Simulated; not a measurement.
## Electronic structure of HfSiO$_{4}$ in real space

Input

```
crystal:
  lattice:
    - [5.325217015, 0.0, 0.5257493608]
    - [0.0, 3.5800380744, 0.0]
    - [0.7210438904, 0.0, 6.7706105221]
  atoms:
    - { symbol: Hf, position: [0.2664605619, 0.25, 0.1911761991] }
    - { symbol: Hf, position: [0.7335394381, 0.75, 0.8088238009] }
    - { symbol: O, position: [0.4240533042, 0.25, 0.8586256727] }
    - { symbol: O, position: [0.5759466958, 0.75, 0.1413743273] }
    - { symbol: O, position: [0.1007539931, 0.75, 0.1576663047] }
    - { symbol: O, position: [0.8992460069, 0.25, 0.8423336953] }
    - { symbol: Si, position: [0.2066312141, 0.25, 0.7105496247] }
    - { symbol: Si, position: [0.7933687859, 0.75, 0.2894503753] }
    - { symbol: O, position: [0.2963323615, 0.25, 0.4673339018] }
    - { symbol: O, position: [0.7036676385, 0.75, 0.5326660982] }
    - { symbol: O, position: [0.1462864297, 0.75, 0.7248033332] }
    - { symbol: O, position: [0.8537135703, 0.25, 0.2751966668] }
kpoints:
  mp_grid: { grid: [4, 4, 2] }
  band_path:
    path:
      - [0.0, 0.0, 0.0]
      - [0.0, -0.5, 0.0]
      - [0.0, -0.5, -0.5]
      - [0.0, 0.0, -0.5]
      - [-0.5, 0.0, -0.5]
      - [-0.5, -0.5, -0.5]
      - [-0.5, -0.5, 0.0]
      - [-0.5, 0.0, 0.0]
      - [0.0, 0.375, -0.5]
      - [0.0, -0.3, -0.5]
    npoints: 1
hamiltonian:
  xc: pbe0
scf:
  occupations: { method: fixed }
  n_extra_bands: 7
output:
  forces: true
  stress: true
  eigenvalues: true
  write_density: true
  write_potential: true
  elf: true
  volumetric_format: npy
```

Below, planes, directions and counts refer to the conventional cell (a = 5.35 Å, b = 3.58 Å, c = 6.81 Å, α = 90.00°, β = 101.72°, γ = 90.00°).

Space group P2₁/m; a cell that goes back to a database of computed crystals (as listed there, or changed since), not necessarily the ambient phase; started from the tetragonal host prototype, which need not be the ambient phase.

Computed with DFT, PBE0, plane waves, PAW.

The density is the valence pseudo-density of a PAW calculation; it isn't the true density close to the nuclei.

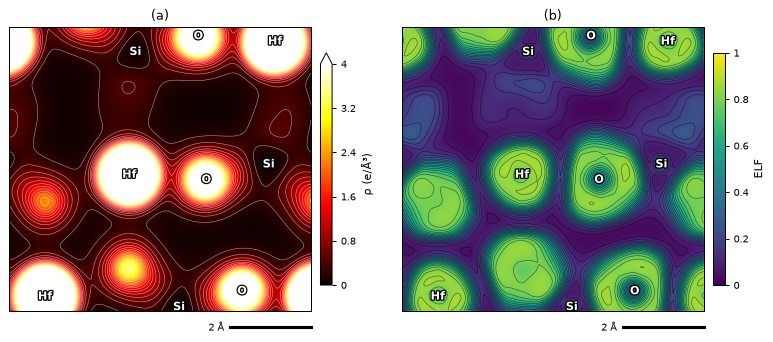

Figure 1. (a) valence pseudo-density; (b) electron localisation function on the (110) plane of the conventional cell.

> What do the fields say about this system?

- The section cuts through Hf, Si and O sites.
- Atoms just off the plane (O, 0.5 Å away) can leave unmarked features too.
- Si–O (1.63 Å): ρ is about 1.2 e/Å³ halfway; the ELF peaks at about 0.85 between the atoms.
- Hf–O (1.92 Å): the density is about 1.2 e/Å³ at the midpoint; the ELF peaks at about 0.80 in the valence shell of O, 0.6 Å from its nucleus, and drops to about 0.20 between the two atoms (no shared electron pair shows on this line).
- Between the atoms the lowest density in this plane is 0.03 e/Å³.
- The features right at Hf lie inside the PAW spheres, where the map follows smoothed inner orbitals and isn't to be read closely.

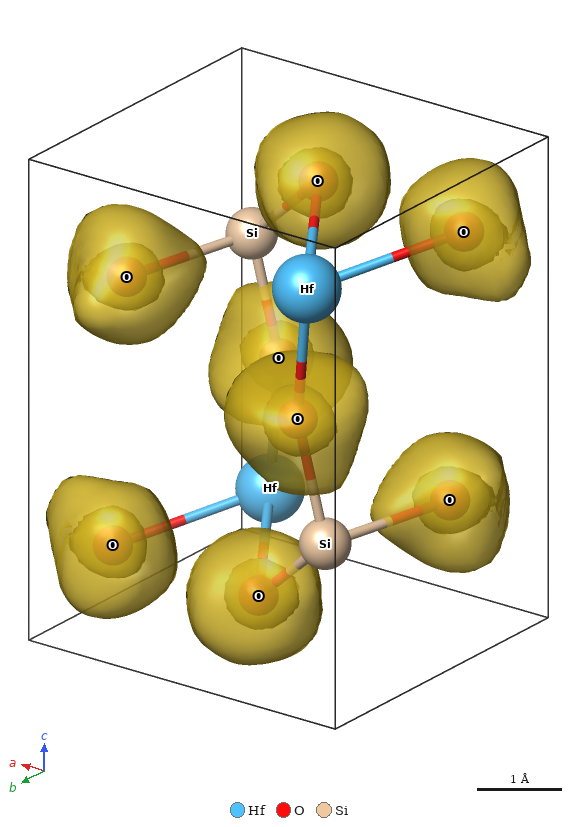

Figure 2. Isosurface of the ELF at 0.75 (yellow), seen at an oblique angle. Only the valence region is drawn (cores and ρ < 0.01 e/Å³ removed). Sticks mark near contacts.

> Identify the bonds, lone pairs and shells in this picture.

The ELF exceeds this value in six regions on O in which the atom's valence shell and bonds are merged and two regions wrapped around O (the valence shell of each), counted in one cell of 12 atoms. Regions shared between cells count once.

> Does the calculation make it a metal, or give it a gap?

It is gapped, with a Kohn–Sham gap of 7.1 eV on the k-point mesh, an upper bound to the gap of this method.

Time and hardware: the PBE0 single point behind this (12 atoms in its input) took 68 s of wall time on one NVIDIA H100 GPU, with 2 threads of AMD EPYC 7R13 (Zen 3). The machine was shared with other jobs. The program was a development build.
